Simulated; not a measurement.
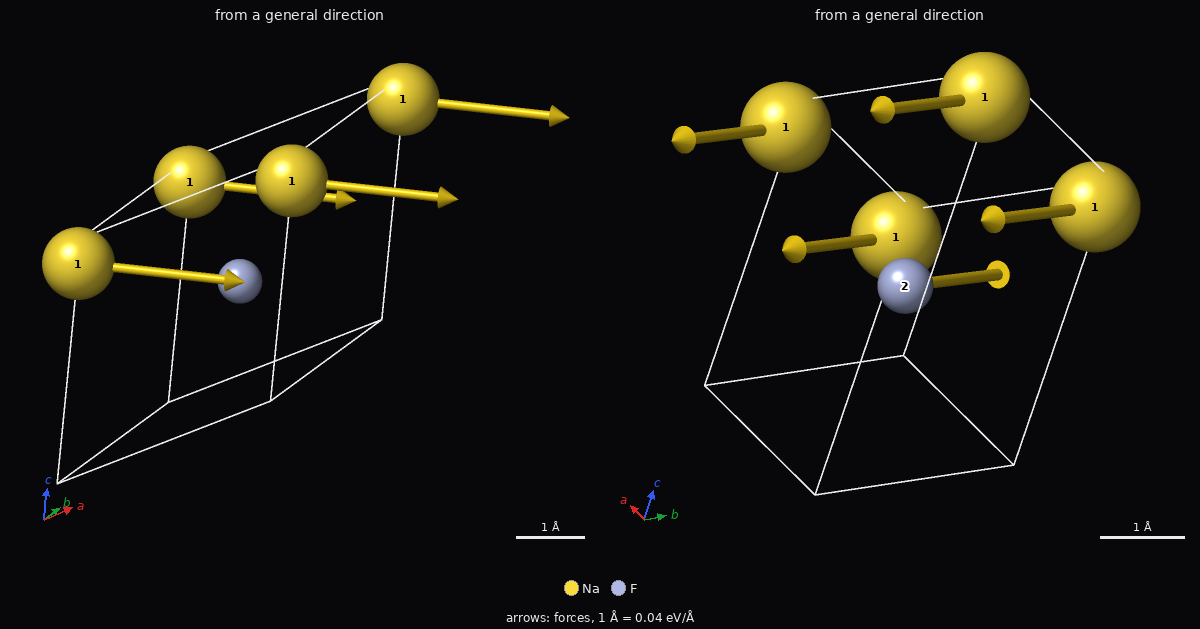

Drawn in the spheres-only manner and seen from two general directions. The wireframe shows the cell (the run's own, in a reduced setting). The arrows are the computed forces on the atoms.

System: NaF. Results below were computed with DFT, PAW plane waves, r2SCAN; the settings were wavefunction cutoff 500 eV, k-points about 0.37 Å⁻¹ apart, Fermi-Dirac smearing of 0.1 eV, no spin polarisation.

### Would an optimiser stop at this geometry?

No. The atoms still feel forces of up to about 0.081 eV/Å, above a usual threshold of 0.01 to 0.03 eV/Å.

### Which atom carries the strongest force?

Na1 and F2, about 0.081 eV/Å.

Shown is a generated cell, made by substituting some atoms of a known structure, with the atoms shaken, as it stood before any relaxation. A calculation with the program used it as input.

Time and hardware: the run behind this (2 atoms in its input) needed 21 s (wall time) on 2 threads (processor not recorded). The program was a development build.
